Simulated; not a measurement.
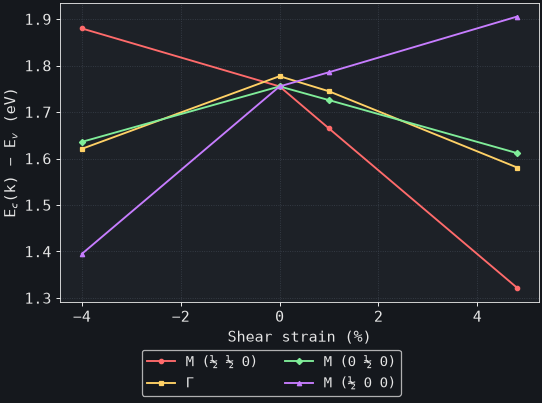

Lowest conduction level at each named k point, counted from the valence-band top at Γ.

System: wurtzite AlAs, space group P6_3mc, 4 atoms in the cell, relaxed with r2SCAN; unstrained, a = 4.007 Å, c = 6.584 Å (hexagonal axes). The cell is sheared in the xy plane (engineering strain), and the atoms are relaxed again with r2SCAN. Points keep the names of the unstrained cell; those that the strain makes unlike carry their reduced coordinates. Level of theory: PBE, built-in PAW set, no spin polarisation, no spin-orbit coupling, 12×12×4 k mesh, 420 eV cutoff, Fermi-Dirac smearing of 0.02 eV.

How does the strain split the M points of the conduction band?

Unstrained, the M points are equivalent. At +4.81 % the lowest conduction level is 1.32 eV at M (½ ½ 0), 1.61 eV at M (0 ½ 0) and 1.91 eV at M (½ 0 0) above the valence top, a splitting of 0.58 eV, or 121 meV for each 1 % of strain on average.

The values:
| strain | M (½ ½ 0) (eV) | Γ (eV) | M (0 ½ 0) (eV) | M (½ 0 0) (eV) |
| --- | --- | --- | --- | --- |
| −4 % | 1.88 | 1.62 | 1.64 | 1.39 |
| 0 % | 1.76 | 1.78 | 1.76 | 1.76 |
| +1 % | 1.66 | 1.74 | 1.73 | 1.79 |
| +4.81 % | 1.32 | 1.58 | 1.61 | 1.91 |

The strain splits the twofold valence top at Γ, and levels count from its highest part. Spin-orbit coupling is left out, which matters for As. LDA, GGA and most meta-GGA functionals understate gaps. The usual form of AlAs is zincblende.

Time and hardware: 4 timed runs behind this (PBE single point; inputs of 4 atoms) needed 6.3 to 32 s of wall time each, on 2 to 4 threads (processor not recorded). The program was a development build.
